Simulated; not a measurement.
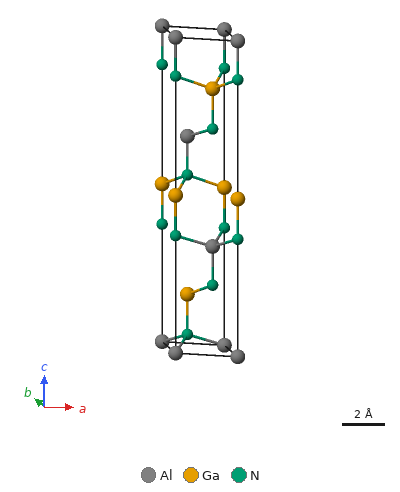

Figure 1. The input geometry of the first run (ball-and-stick view of the cell 3 times as large as that of the calculation, set on its symmetry axes, seen slightly off an axis). Near neighbours in the crystal (not all of them lie inside the picture): Al has 4 N at 1.88 to 1.91 Å; Ga has 4 N at 1.93 to 1.96 Å; N has 3 Al at 1.91 Å and 1 Ga at 1.96 Å; N has 1 Al at 1.88 Å and 3 Ga at 1.93 Å.

# What a change does: band-structure calculation on AlGaN2

System: AlGaN2 (4 atoms in the cell).
Method of the first run: DFT, PBE, plane waves, PAW, no spin polarisation.

The structure was built on a prototype by a generator; it need not be a known phase. The geometry comes from this level: r2SCAN. Text and figures count atoms from 1; the logs count them from 0 in places.

Input file, the first run:
```yaml
crystal:
  lattice:
    - [1.5677238913, 0.9051258106, 5.1201613603]
    - [-1.5677238913, 0.9051258106, 5.1201613603]
    - [0.0, -1.8102516213, 5.1201613603]
  atoms:
    - { symbol: Al, position: [1.0002576466, 0.0002576466, 0.0002576466] }
    - { symbol: Ga, position: [0.4997971947, 0.4997971947, 0.4997971947] }
    - { symbol: "N", position: [0.37234282, 0.37234282, 0.37234282] }
    - { symbol: "N", position: [0.8776023387, 0.8776023387, 0.8776023387] }
kpoints:
  mp_grid: { grid: [10, 10, 10] }
  band_path:
    path:
      - [0.0, 0.0, 0.0]
      - [-0.5, -0.5, -0.5]
      - [-0.5, -0.1875000279, -0.8124999721]
      - [-0.1875000279, 0.1875000279, -0.5]
      - [0.0, 0.0, -0.5]
      - [0.0, 0.3437500139, -0.3437500139]
      - [-0.3437500139, 0.0, -0.6562499861]
      - [-0.5, 0.0, -0.5]
    npoints: 1
hamiltonian:
  xc: pbe
scf:
  occupations: { method: fixed }
  n_extra_bands: 5
output:
  forces: true
  stress: true
  eigenvalues: true
```

Launched with:
```bash
dft run input.yaml --threads 2 --pin off --max-ram 2764MiB --backend cpu --events-out ev --progress --plain --runs-dir out
```

Hardware: 2 threads of Arm Neoverse V2, 24 GiB of memory available, shared host.

Output, shortened to warnings, some set-up lines, iterations and results (the first run):
```
Basis set: ecut = 420 eV, 845 PW (Γ), FFT grids on a1−a3, a2−a3, a3, exchange–correlation on 48×48×80 points (8 copies of the dense FFT grid, shifted against one another)
Symmetry: 6 space group operations
k-points: 116 of 1000 (time reversal used)
Initial density: superposition of atomic densities (neutral atoms: chi_scale 0, normalization atom), corrected by the library's trained network
[...]
SCF iter   1: F=—  HF=-5092.075249 eV  |F-HF|=—  |Δ(HF+E_count)|=         —  Δρ=1.80e-3  dr2=3.57e-3  ethr=1.77e-3  ⟨swp⟩=4.5  Hψ=8794  notcnv=0  defer=255
SCF iter   2: F=—  HF=-5092.074925 eV  |F-HF|=—  |Δ(HF+E_count)|=   3.24e-4  Δρ=2.14e-3  dr2=1.91e-3  ethr=1.37e-5  ⟨swp⟩=2.4  Hψ=4350  notcnv=0  defer=348
SCF iter   3: F=—  HF=-5092.074527 eV  |F-HF|=—  |Δ(HF+E_count)|=   3.98e-4  Δρ=4.52e-4  dr2=7.23e-5  ethr=7.35e-6  ⟨swp⟩=2.1  Hψ=2891  notcnv=0  defer=348
SCF iter   4: F=—  HF=-5092.074651 eV  |F-HF|=—  |Δ(HF+E_count)|=   1.24e-4  Δρ=1.62e-4  dr2=5.00e-6  ethr=2.78e-7  ⟨swp⟩=3.0  Hψ=3541  notcnv=0  defer=213
SCF iter   5: F=—  HF=-5092.074657 eV  |F-HF|=—  |Δ(HF+E_count)|=   6.25e-6  Δρ=6.12e-5  dr2=8.88e-7  ethr=1.92e-8  ⟨swp⟩=2.0  Hψ=3356  notcnv=0  defer=326
SCF iter   6: F=-5092.074658 eV  HF=-5092.074658 eV  |F-HF|=1.51e-8  |Δ(HF+E_count)|=   8.97e-7  Δρ=1.35e-5  dr2=4.25e-8  ethr=3.85e-10  ⟨swp⟩=8.0  Hψ=13061  notcnv=0
SCF 1 converged in 6 iterations: F = -5092.074658 eV  dr2 = 4.25e-8
NSCF: frozen V_eff on 8 k-points
SCF converged after 6 iterations
Free energy (F): -5092.074658 eV
Harris-Foulkes:  -5092.074658 eV  (|F-HF|=1.51e-8)
Internal energy: -5092.074658 eV  (E = F + TS)
E sigma→0 (E₀):  -5092.074658 eV
Fermi energy:    8.560314 eV
--- Per-component energies (eV) ---
  E_band       = 2.668764
  E_kinetic    = 406.770970
  E_local      = -2555.919967  (includes V_loc(G=0)·N_el)
  E_nonlocal   = 529.787601
  E_hartree    = 1162.296171
  E_xc         = -230.762221
  E_vxc        = -242.276104  (∫ρ·V_xc dr)
  E_paw        = -2715.328509  (= ΣΔE_a)
  E_vpaw       = -460.285473  (= ΣTr[D̂ρ^β])
  E_aug_tail   = 0.000113  (compensation charges beyond the density's cutoff)
  E_ewald      = -1688.918817
  E_smearing   = -0.000000  (= −TS)
  E_closure    = -0.000000  (closes the sum)
  Σ components = -5092.074658   (vs F -5092.074658, Δ=0.00e0)
--- Forces (eV/Å), atoms counted from 1 ---
  atom   1  Al    -0.00000000    -0.00000000     0.01170279
  atom   2  Ga    -0.00000000     0.00000000    -0.01449844
  atom   3  N      0.00000000     0.00000000    -0.07617568
  atom   4  N      0.00000000    -0.00000000     0.07891606
  max |Σ_I F_I| component: 5.53e-5 eV/Å
--- Stress (GPa, compression-positive) ---
        5.458710       0.000000       0.000000
        0.000000       5.458710       0.000000
        0.000000       0.000000       5.405222
  P = ⅓ Tr σ = 5.4409 GPa (54.409 kbar)
```

For the second run the input was changed thus:
```diff
-  xc: pbe
+  xc: r2scan
```

Predict how the results change.

The total energies belong to different methods, so their difference says nothing on which is more stable or more accurate. The gap on the mesh goes from 2.71 to 3.21 eV. The pressure goes from 5.44 to 0.00 GPa. The largest force goes from 0.079 to 0.001 eV/Å. The functional changes from PBE to r2SCAN. The SCF takes 8 iterations against 6. The default cutoff goes from 420 to 500 eV with the change. The plane waves at Γ go from 845 to 1105. On the same kind of shared host the second run took about 2.2 times as long.

Output, shortened to warnings, some set-up lines, iterations and results (the second run):
```
Basis set: ecut = 500 eV, 1105 PW (Γ), FFT grids on a1−a3, a2−a3, a3, exchange–correlation on 96×96×160 points (64 copies of the dense FFT grid, shifted against one another)
Symmetry: 6 space group operations
k-points: 116 of 1000 (time reversal used)
Initial density: superposition of atomic densities (neutral atoms: chi_scale 0, normalization atom), corrected by the library's trained network
[...]
SCF iter   1: F=—  HF=-5104.694337 eV  |F-HF|=—  |Δ(HF+E_count)|=         —  Δρ=9.92e-3  dr2=2.74e-2  dr2_τ=2.49e-1  ethr=1.77e-3  ⟨swp⟩=4.6  Hψ=8902  notcnv=0  defer=327
SCF iter   2: F=—  HF=-5104.794192 eV  |F-HF|=—  |Δ(HF+E_count)|=   9.99e-2  Δρ=4.53e-3  dr2=5.28e-3  dr2_τ=2.66e-4  ethr=1.06e-4  ⟨swp⟩=2.9  Hψ=4900  notcnv=0  defer=348
SCF iter   3: F=—  HF=-5104.793956 eV  |F-HF|=—  |Δ(HF+E_count)|=   2.36e-4  Δρ=2.76e-3  dr2=1.33e-3  dr2_τ=1.02e-4  ethr=2.03e-5  ⟨swp⟩=2.0  Hψ=3507  notcnv=0  defer=348
SCF iter   4: F=—  HF=-5104.793949 eV  |F-HF|=—  |Δ(HF+E_count)|=   7.14e-6  Δρ=7.37e-4  dr2=2.61e-4  dr2_τ=5.75e-5  ethr=5.13e-6  ⟨swp⟩=2.6  Hψ=3456  notcnv=0  defer=348
SCF iter   5: F=—  HF=-5104.793900 eV  |F-HF|=—  |Δ(HF+E_count)|=   4.88e-5  Δρ=1.92e-4  dr2=1.57e-5  dr2_τ=2.08e-6  ethr=1.00e-6  ⟨swp⟩=2.0  Hψ=3347  notcnv=0  defer=342
SCF iter   6: F=—  HF=-5104.793896 eV  |F-HF|=—  |Δ(HF+E_count)|=   4.15e-6  Δρ=6.03e-5  dr2=1.08e-6  dr2_τ=1.55e-7  ethr=6.02e-8  ⟨swp⟩=2.4  Hψ=2987  notcnv=0  defer=116
SCF iter   7: F=—  HF=-5104.793896 eV  |F-HF|=—  |Δ(HF+E_count)|=   4.41e-8  Δρ=2.59e-5  dr2=2.05e-7  dr2_τ=8.18e-9  ethr=4.15e-9  ⟨swp⟩=2.0  Hψ=2668  notcnv=0  defer=116
SCF iter   8: F=-5104.793896 eV  HF=-5104.793896 eV  |F-HF|=5.06e-10  |Δ(HF+E_count)|=   2.01e-8  Δρ=3.67e-6  dr2=2.07e-9  dr2_τ=1.03e-10  ethr=3.85e-10  ⟨swp⟩=9.0  Hψ=10834  …
SCF 1 converged in 8 iterations: F = -5104.793896 eV  dr2 = 2.07e-9
NSCF: frozen V_eff on 8 k-points
SCF converged after 8 iterations
Free energy (F): -5104.793896 eV
Harris-Foulkes:  -5104.793896 eV  (|F-HF|=5.06e-10)
Internal energy: -5104.793896 eV  (E = F + TS)
E sigma→0 (E₀):  -5104.793896 eV
Fermi energy:    8.302623 eV
--- Per-component energies (eV) ---
  E_band       = -11.790243
  E_kinetic    = 407.477968
  E_local      = -2560.176438  (includes V_loc(G=0)·N_el)
  E_nonlocal   = 530.603056
  E_hartree    = 1167.168438
  E_xc         = -220.627069
  E_vxc        = -262.811343  (∫ρ·V_xc dr)
  E_paw        = -2739.548712  (= ΣΔE_a)
  E_vpaw       = -475.473145  (= ΣTr[D̂ρ^β])
  E_aug_tail   = -0.000015  (compensation charges beyond the density's cutoff)
  E_vtau       = 14.253779  (kinetic-family band-sum trace: ∫τ·v_τ [+ j·A + Jᵃ·Aᵃ] dr)
  E_ewald      = -1688.918817
  E_core_change = -0.772307  (= ΣΔE_core)
  E_smearing   = -0.000000  (= −TS)
  E_closure    = -0.000000  (closes the sum)
  Σ components = -5104.793896   (vs F -5104.793896, Δ=0.00e0)
--- Forces (eV/Å), atoms counted from 1 ---
  atom   1  Al    -0.00000000    -0.00000000     0.00062211
  atom   2  Ga    -0.00000000     0.00000000    -0.00124688
  atom   3  N      0.00000000    -0.00000000     0.00010270
  atom   4  N      0.00000000    -0.00000000     0.00042953
  max |Σ_I F_I| component: 9.25e-5 eV/Å
--- Stress (GPa, compression-positive) ---
        0.001601       0.000000       0.000000
        0.000000       0.001601       0.000000
        0.000000       0.000000      -0.010005
  P = ⅓ Tr σ = -0.0023 GPa (-0.023 kbar)
```

The two runs side by side:

```csv
quantity,the first run,the second run
outcome,converged,converged
free energy per atom (eV),−1273.0187,−1276.1985
gap on the mesh (eV),2.71,3.21
pressure (GPa),5.44,0.00
largest force (eV/Å),0.079,0.001
SCF iterations,6,8
irreducible k-points,116,116
plane waves at Γ,845,1105
wall time (shared host),4.6 s,10 s
```

For the first run: The cell is under a pressure of 5.4 GPa at this level, so it is not at its equilibrium volume.
